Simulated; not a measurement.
```
S K
1.0
     7.40551    0.00000    0.00000
     0.00000    7.40551    0.00000
     0.00000    0.00000    7.40551
S K
4 8
Direct
  0.00000 0.00000 0.00000
  0.50000 0.50000 0.00000
  0.50000 0.00000 0.50000
  0.00000 0.50000 0.50000
  0.25000 0.25000 0.25000
  0.75000 0.75000 0.25000
  0.75000 0.25000 0.75000
  0.25000 0.75000 0.75000
  0.75000 0.25000 0.25000
  0.25000 0.75000 0.25000
  0.25000 0.25000 0.75000
  0.75000 0.75000 0.75000
```

Space group Fm-3m; started from the antifluorite prototype, which need not be the ambient phase.

These are results of DFT, r2SCAN, plane waves, PAW, not measurements.

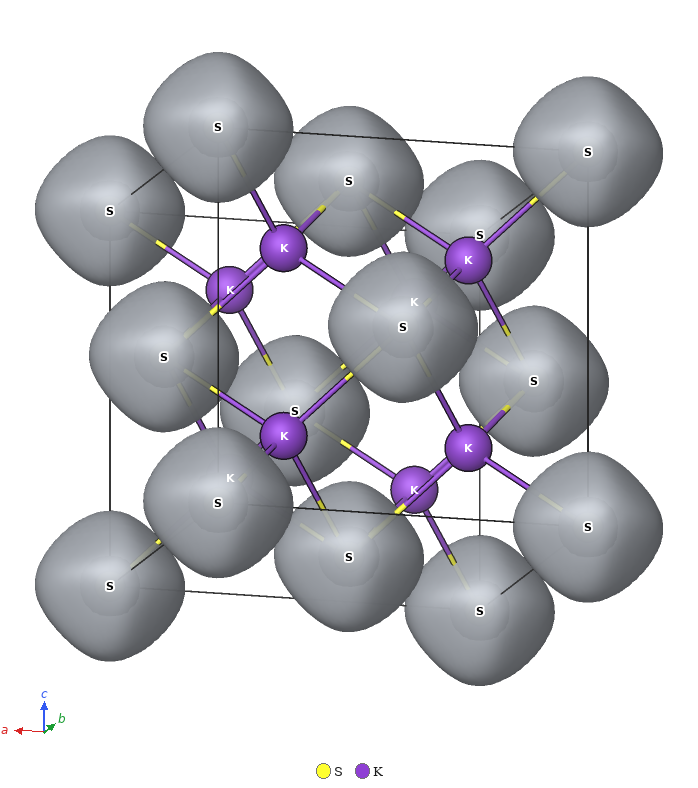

K₂S. Isosurface of the electron localisation function at 0.75 (grey), seen at an oblique angle. Core shells and regions of very low density are left out. Sticks mark near contacts.

Question: Describe the localisation domains.

Answer: The surface consists of four regions wrapped around S (the valence shell of each), counted in one cell of 12 atoms. Any copies at cell faces, edges or corners count once.

Values along the shortest contacts:
K–S (3.21 Å): the ELF peaks at about 0.85 in the valence shell of S, 0.9 Å from its nucleus, and drops to about 0.05 between the two atoms; an ionic contact with no shared pair.

Question: Does the calculation make it a metal, or give it a gap?

Answer: It is gapped, with a Kohn–Sham gap of 2.8 eV on the k-point mesh (the band edges may lie off the mesh, which would make the gap smaller).

The r2SCAN single point behind this (3 atoms in its input) needed 1.4 s of wall time on 4 threads of Intel Xeon 6975P-C (Granite Rapids), with a peak memory of 0.68 GiB. Command: `dft run input.yaml --threads 4 --pin off --max-ram 4608MiB --backend cpu --events-out ev --progress --plain --runs-dir out`. The host was shared, so the time is rough. The program was a development build.
